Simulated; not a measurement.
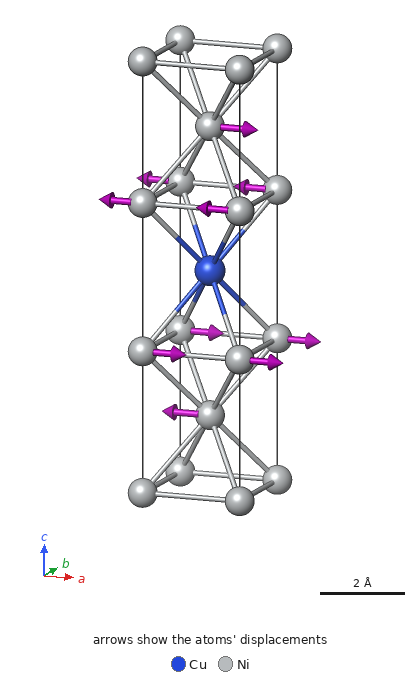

Phonons of a crystal of CuNi5 (a generated structure), at the zone centre. The optical levels lie at 103 (×2), 108 (×2), 153, 158, 170 (×2), 186 (×2), 208 (×2), 247, 259, 280 cm⁻¹. One mode is drawn. Displacements are drawn as purple arrows; their common scale and sign are arbitrary. The picture is a ball-and-stick view of the cell of the calculation, seen slightly off an axis.

Theory: DFT PBE, scalar-relativistic, plane waves, PAW. Settings: plane-wave cutoff 420 eV; k-point mesh 14 × 14 × 4; occupations gaussian; smearing width 0.2 eV; collinear spin.

The frequencies depend somewhat on the k-mesh and the smearing.

Which of these frequencies is the drawn mode's?

The level at 186 cm⁻¹. This is the E_g mode (doubly degenerate; one member of the set is drawn), optical level 6 of 10, counted from below, Raman-active by symmetry. The Cu and Ni (1a) atoms stay at rest; atoms of one kind move against one another, with no net shift of any sublattice.

Run time: the PBE phonon run behind this needed 13 min of wall time on 4 threads of Arm Neoverse V1, with a peak memory of 4.4 GiB. The host was shared, so the time is rough. The program was a development build.
